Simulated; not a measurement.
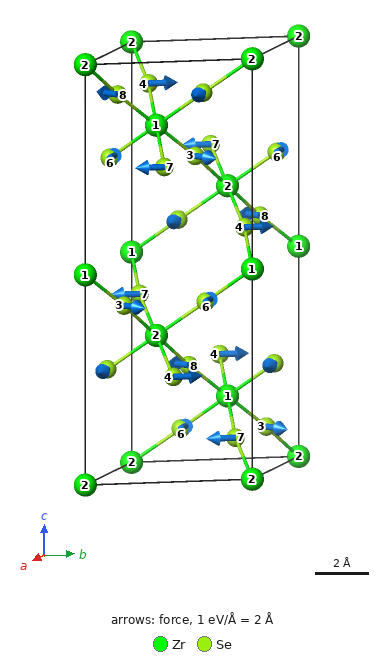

Starting geometry of solid ZrSe3 (built on the ReO3-167 type type) with the computed forces as blue arrows. The picture is a ball-and-stick view of the conventional cell (3 times the calculation's cell), seen slightly off an axis. Lengths and directions refer to the drawn axes.

Method: DFT, PBEsol, plane waves, PAW.

Input
```yaml
crystal:
  lattice:
    - [3.27398963, 1.89023879, 5.37038228]
    - [-3.27398963, 1.89023879, 5.37038228]
    - [0.0, -3.78047758, 5.37038228]
  atoms:
    - { symbol: Zr, position: [0.5, 0.5, 0.5] }
    - { symbol: Zr, position: [0.0, 0.0, 0.0] }
    - { symbol: Se, position: [0.277011, 0.75, 0.222989] }
    - { symbol: Se, position: [0.25, 0.777011, 0.722989] }
    - { symbol: Se, position: [0.777011, 0.722989, 0.25] }
    - { symbol: Se, position: [0.222989, 0.277011, 0.75] }
    - { symbol: Se, position: [0.75, 0.222989, 0.277011] }
    - { symbol: Se, position: [0.722989, 0.25, 0.777011] }
kpoints:
  mp_grid: { grid: [4, 4, 4] }
hamiltonian:
  xc: pbesol
scf:
  occupations: { method: fermi_dirac, width: 0.03 }
relax:
  f_tol: 0.01
  cell: {}
  max_steps: 120
```

Launched with:
```bash
dft run input.yaml --threads 2 --pin off --max-ram 20275MiB --backend cpu --events-out ev --progress --plain --runs-dir out
```

> Is this structure relaxed? If not, where do the atoms go?

It isn't relaxed: the largest force vector, on Se atoms, is 0.58 eV/Å. Measured relative to the changing cell, the final displacements run against the starting forces (cosine between the two patterns −1.00). The largest moves relative to the cell, 0.18 Å, are those of Se3, Se4, Se5, Se6, Se7 and Se8. Se4 goes along −b. Zr stays in place. The volume changes by +31.7 %, with a = b 6.548 → 6.537 Å (−0.2 %), c 16.111 → 21.294 Å (+32.2 %). Some distances before and after: Se3–Se4 3.289 → 4.020 Å, Zr1–Se3 2.325 → 2.590 Å. Bond angles that change, for instance: Se3–Zr1–Se6 90.0° → 78.2°, Se3–Zr1–Se4 90.0° → 101.8°, Zr1–Se7–Zr2 171.3° → 180.0°. The space group (tolerance 0.01 Å) goes from R-3c (No. 167) to R-3m (No. 166). Over 11 accepted moves (15 points after the start) the energy falls by 795 meV per atom. Largest force component: 0.58 eV/Å at the start, 0.00026 eV/Å at the end. Pressure: 33.12 GPa at the start and 0.01 GPa at the end. The line search rejected the trial steps at points 7, 9 of the run, counted from 0. At 2 points the geometry stayed and the basis and grid were re-selected for the new cell (energy shift of 16.8 meV per atom at most each time).

Cost: the PBEsol relaxation behind this (8 atoms in its input) took 60 s on 2 threads of AMD EPYC 7R13 (Zen 3), with a peak memory of 0.95 GiB. The host was shared, and the program was a development build.
